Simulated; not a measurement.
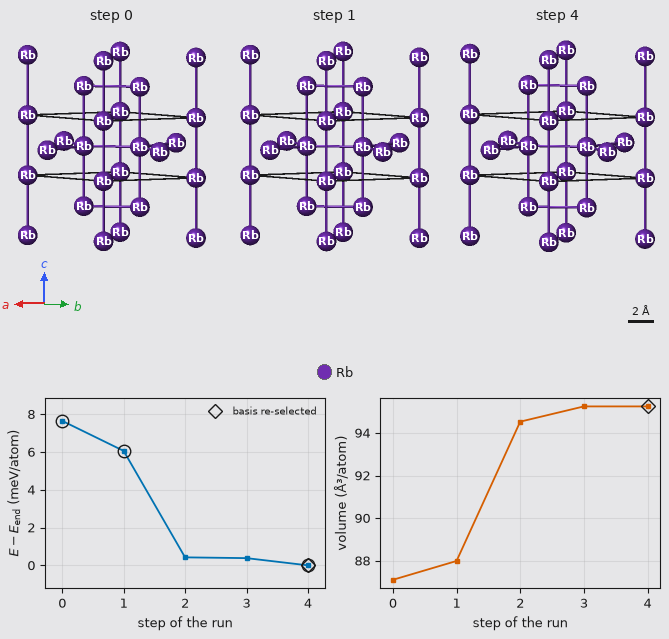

Frames of a relaxation of solid Rb (a generated structure, set up in P6/mmm), marked on the history of the run. Style: ball-and-stick. Shown: the cell of the calculation, from a free direction.

Phase: omega (AlB2-type).

The calculation used an electronic-structure code, DFT, r2SCAN, plane waves (500 eV) with PAW, scalar-relativistic. Set-up: plane-wave cutoff 500 eV; k-point mesh 5 × 5 × 7; occupations fermi dirac; smearing width 0.1 eV; no spin polarisation; cell and atoms relaxed; force threshold 0.01 eV/Å; at most 60 steps.

### Describe the path.

No atom moves by more than 0.005 Å relative to the cell. Cell: a = b 7.896 → 8.211 Å (+4.0 %), c 4.840 → 4.893 Å (+1.1 %). Volume +9.3 %. Near-neighbour distances that change, for instance: Rb–Rb 4.559 → 4.741 Å, Rb–Rb 4.840 → 4.893 Å. The space group stays P6/mmm (No. 191). Over 3 accepted moves (4 points after the start) the energy falls by 7.6 meV per atom. All forces vanish by symmetry, so only the cell relaxes. The pressure goes from 0.28 to 0.00 GPa. The SCF was repeated once at an unchanged geometry on a basis and grid sized afresh for the cell, which shifted the energy by 0.4 meV per atom at most. Energy changes below include the shifts from bases selected anew. From step 0 to 1: volume +1.0 %, energy −1.6 meV per atom. From step 1 to 4: volume +8.2 %, energy −6.1 meV per atom.

Timing: the r2SCAN relaxation behind this (3 atoms in its input) took 1.7 min (wall time) on one thread of Intel Xeon Platinum 8259CL (Skylake/Cascade Lake). Launch command: `dft run input.yaml --threads 1 --pin off --max-ram 3584MiB --backend cpu --events-out ev --progress --plain --runs-dir out`. The host was shared with other jobs. The program was a development build.
